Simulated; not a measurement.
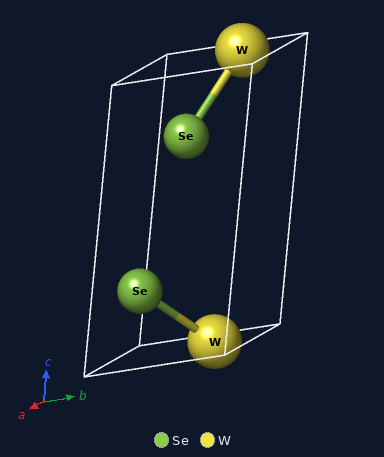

View slightly off an axis, drawn as a ball-and-stick model. The edges of the simulation cell are marked.

```
CELL_PARAMETERS angstrom
3.34335 0.00000 0.00000
-1.67167 2.89543 0.00000
-1.67168 0.96514 6.56483
ATOMIC_POSITIONS crystal
Se 0.74970 0.25030 0.24900
W 0.33330 0.66670 0.00000
Se 0.58330 0.41670 0.75000
```

The numbers come from DFT, PAW plane waves, PBE, using plane waves up to 420 eV, the zone sampled with 9×9×9 points, cold smearing of 0.14 eV, no spin polarisation.

How are the electrons shared out in a Bader analysis?

W +1.10 e; Se -0.55 e.

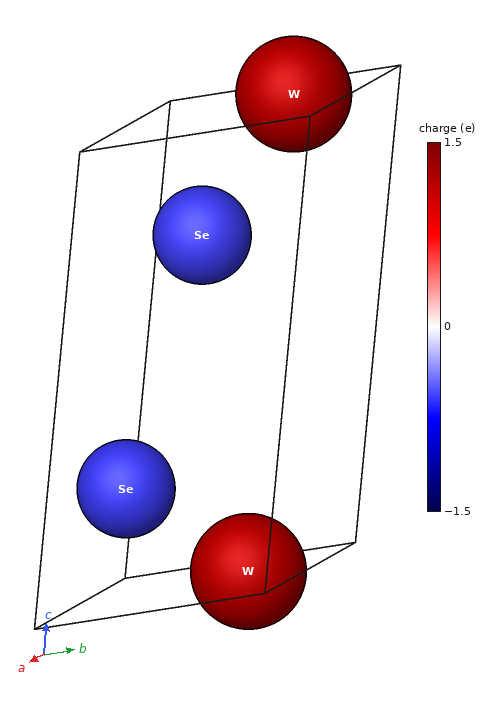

The atoms coloured by those charges.

The structure is a generated cell, made by putting these elements into a known structure type (the compound may or may not exist in this form); no relaxation was done. The program was used for an electronic-structure calculation on it.

Time and hardware: the run behind this (3 atoms in its input) took 33 s (wall time) on one thread (processor not recorded). The program was a development build.
